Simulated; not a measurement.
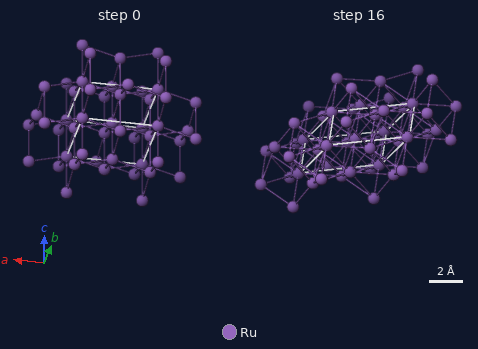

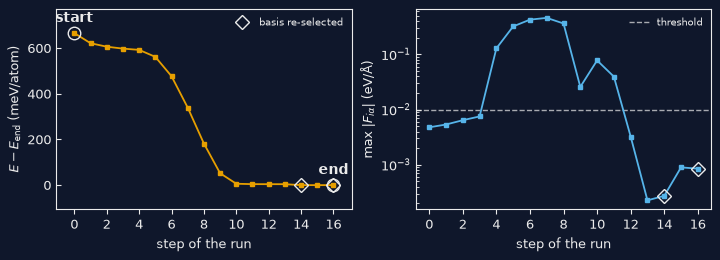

First and last geometry of a relaxation of a crystal of Ru (a generated structure, set up in I4_1/amd), with the history of the run. The picture is a ball-and-stick view of the conventional cell (2 times the calculation's cell), seen from a free direction. Lengths and directions refer to the drawn axes.

Phase: beta-Sn type.

All numbers below come from DFT, r2SCAN, plane waves (500 eV) with PAW, scalar-relativistic.

Input
```yaml
crystal:
  lattice:
    - [-2.3533498774, 2.3533498774, 1.2849290331]
    - [2.3533498774, -2.3533498774, 1.2849290331]
    - [2.3533498774, 2.3533498774, -1.2849290331]
  atoms:
    - { symbol: Ru, position: [0.0, 0.0, 0.0] }
    - { symbol: Ru, position: [0.75, 0.25, 0.5] }
hamiltonian:
  xc: r2scan
  pseudopotentials:
    kind: paw
    paw:
      Ru: "pseudopotentials/Ru.paw"
basis:
  ecutwfc: 500
  fft_grid_basis: typed
kpoints:
  mp_grid: { grid: [14, 14, 10], shift: [0, 0, 0] }
magnetization:
  spin_polarized: false
scf:
  occupations: { method: fermi_dirac, width: 0.1 }
relax:
  max_steps: 60
  f_tol: 0.01
  cell: {}
```

Run as
```bash
dft run input.yaml --threads 1 --pin off --max-ram 3584MiB --backend cpu --events-out ev --progress --plain --runs-dir out
```

What do the curves and the structures tell?

Answer. It converged. Over 14 accepted moves (16 points after the start) the energy falls by 666 meV per atom. The largest force component goes from 0.0048 to 0.00085 eV/Å. The pressure goes from 16.67 to −0.01 GPa. At 2 points the geometry stayed and the basis and grid were re-selected for the new cell (energy shift of 4.2 meV per atom at most each time). The largest moves relative to the cell, 0.16 Å, are those of Ru1 and Ru2. Ru2 goes along [−1 1 0]. The volume changes by +1.9 %, with a = b 4.707 → 4.986 Å (+5.9 %), c 2.570 → 2.715 Å (+5.6 %), α 90.0° → 105.8°, β 90.0° → 105.8°, γ 90.0° → 105.6°. Near-neighbour distances that change, for instance: Ru1–Ru1 3.568 → 2.690 Å, Ru1–Ru2 3.042 → 2.540 Å, Ru1–Ru2 (another image) 2.439 → 2.662 Å, Ru1–Ru1 (another image) 2.570 → 2.715 Å. New near contacts form: Ru1–Ru1 (3.57 → 2.69 Å), Ru2–Ru2 (3.57 → 2.69 Å). Among the angles between lasting bonds that change: Ru2–Ru1–Ru2 94.0° → 60.7°, Ru1–Ru1–Ru2 74.7° → 57.7°, Ru1–Ru1–Ru2 105.3° → 122.3°. The space group (tolerance 0.01 Å) goes from I4_1/amd (No. 141) to Cmcm (No. 63). Cost: 15 min on 1 thread of Intel(R) Xeon(R) Platinum 8259CL CPU @ 2.50GHz (Skylake/Cascade Lake), on a shared host, peak memory 0.98 GiB.

```json
{"step": "0", "E − E(0), meV/atom": "0.00", "largest force component, eV/Å": "0.0048", "pressure, GPa": "16.67", "volume, Å³/atom": "14.233", "note": ""}
{"step": "1", "E − E(0), meV/atom": "-44.33", "largest force component, eV/Å": "0.0054", "pressure, GPa": "-7.29", "volume, Å³/atom": "15.553", "note": ""}
{"step": "2", "E − E(0), meV/atom": "-59.65", "largest force component, eV/Å": "0.0064", "pressure, GPa": "-1.99", "volume, Å³/atom": "15.224", "note": ""}
{"step": "3", "E − E(0), meV/atom": "-68.03", "largest force component, eV/Å": "0.0075", "pressure, GPa": "1.93", "volume, Å³/atom": "15.046", "note": ""}
{"step": "4", "E − E(0), meV/atom": "-73.60", "largest force component, eV/Å": "0.1285", "pressure, GPa": "0.22", "volume, Å³/atom": "15.230", "note": ""}
{"step": "5", "E − E(0), meV/atom": "-104.12", "largest force component, eV/Å": "0.3214", "pressure, GPa": "-2.93", "volume, Å³/atom": "15.351", "note": ""}
{"step": "6", "E − E(0), meV/atom": "-188.80", "largest force component, eV/Å": "0.4264", "pressure, GPa": "-3.46", "volume, Å³/atom": "15.197", "note": ""}
{"step": "7", "E − E(0), meV/atom": "-326.49", "largest force component, eV/Å": "0.4591", "pressure, GPa": "-2.65", "volume, Å³/atom": "14.957", "note": ""}
{"step": "8", "E − E(0), meV/atom": "-483.89", "largest force component, eV/Å": "0.3632", "pressure, GPa": "0.48", "volume, Å³/atom": "14.654", "note": ""}
{"step": "9", "E − E(0), meV/atom": "-614.02", "largest force component, eV/Å": "0.0257", "pressure, GPa": "4.81", "volume, Å³/atom": "14.363", "note": ""}
{"step": "10", "E − E(0), meV/atom": "-660.12", "largest force component, eV/Å": "0.0777", "pressure, GPa": "0.42", "volume, Å³/atom": "14.464", "note": ""}
{"step": "11", "E − E(0), meV/atom": "-661.81", "largest force component, eV/Å": "0.0395", "pressure, GPa": "0.02", "volume, Å³/atom": "14.492", "note": ""}
{"step": "12", "E − E(0), meV/atom": "-661.98", "largest force component, eV/Å": "0.0032", "pressure, GPa": "0.08", "volume, Å³/atom": "14.481", "note": ""}
{"step": "13", "E − E(0), meV/atom": "-661.98", "largest force component, eV/Å": "0.0002", "pressure, GPa": "0.00", "volume, Å³/atom": "14.486", "note": ""}
{"step": "14", "E − E(0), meV/atom": "-666.15", "largest force component, eV/Å": "0.0003", "pressure, GPa": "0.29", "volume, Å³/atom": "14.486", "note": "same geometry, new basis"}
{"step": "15", "E − E(0), meV/atom": "-666.19", "largest force component, eV/Å": "0.0009", "pressure, GPa": "-0.01", "volume, Å³/atom": "14.502", "note": ""}
{"step": "16", "E − E(0), meV/atom": "-666.20", "largest force component, eV/Å": "0.0008", "pressure, GPa": "-0.01", "volume, Å³/atom": "14.502", "note": "same geometry, new basis"}
```
